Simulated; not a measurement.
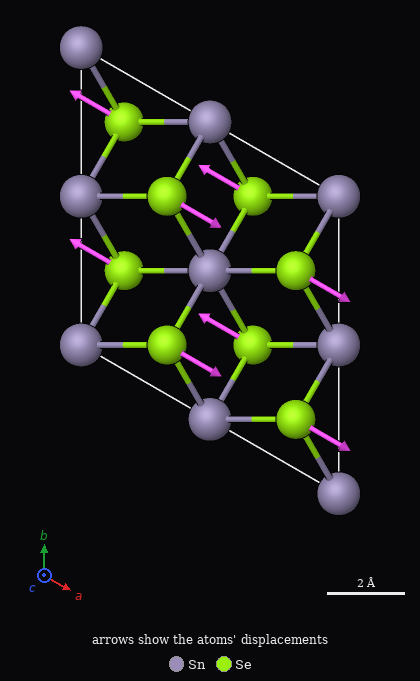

The lowest optical mode of a free-standing layer of SnSe2 (a generated structure), space group P-3m1 (No. 164), at the zone centre. The pink arrows are the displacements of the atoms (eigenvector over the root of the mass), of arbitrary overall length and sign. The picture is a ball-and-stick view of the 2 × 2 repeat of the cell, outlined in the plane, without the vacuum, seen along the c axis.

These are results of DFT PBE, scalar-relativistic, plane waves, PAW, not measurements.

Input
```yaml
crystal:
  lattice:
    - [3.8683673577, -2.887e-07, 0.0]
    - [-1.9341834288, 3.3501045473, 0.0]
    - [0.0, 0.0, 29.937]
  atoms:
    - { symbol: Sn, position: [0.0, 0.0, 0.300631] }
    - { symbol: Se, position: [0.6666666667, 0.3333333333, 0.3539143596] }
    - { symbol: Se, position: [0.3333333333, 0.6666666667, 0.2473476404] }
  periodic: [true, true, false]
basis:
  ecutwfc: 420
kpoints:
  mp_grid: { grid: [12, 12, 1] }
hamiltonian:
  xc: pbe
scf:
  occupations: { method: fixed }
output:
  eigenvalues: true
phonons:
  method: dfpt
  eigenvectors: true
  qmesh: [3, 3, 1]
  temperatures: { t_max: 1000, t_step: 100 }
  qpath:
    path:
      - [[0.0, 0.0, 0.0], [0.5, 0.0, 0.0], [0.33333333, 0.33333333, 0.0], [0.0, 0.0, 0.0], [0.0, 0.0, 0.5], [0.5, 0.0, 0.5], [0.33333333, 0.33333333, 0.5], [0.0, 0.0, 0.5]]
      - [[0.5, 0.0, 0.5], [0.5, 0.0, 0.0]]
      - [[0.33333333, 0.33333333, 0.5], [0.33333333, 0.33333333, 0.0]]
    npoints: 8
```

Run as
```bash
dft run input.yaml --threads 1 --pin off --max-ram 3072MiB --backend cpu --events-out ev --progress --plain --runs-dir out
```

Frequencies are those without the non-analytic (LO–TO) term.

Is the structure stable against all modes at this point?

Yes: this softest mode has a real frequency, and so have all others here. That speaks for this wave vector alone: the rest of the zone isn't judged here. This is the E_g mode (doubly degenerate; one member of the set is drawn) at 3.13 THz, the lowest optical level, Raman-active by symmetry. The Sn atoms stay at rest; all motion is along a of the drawn cell; atoms of one kind move against one another, with no net shift of their sublattice.

The PBE phonon run behind this took 11 min (wall time) on one thread of AMD EPYC 9R45 (Zen 5), with a peak memory of 1.9 GiB. The host was shared, and the program was a development build.
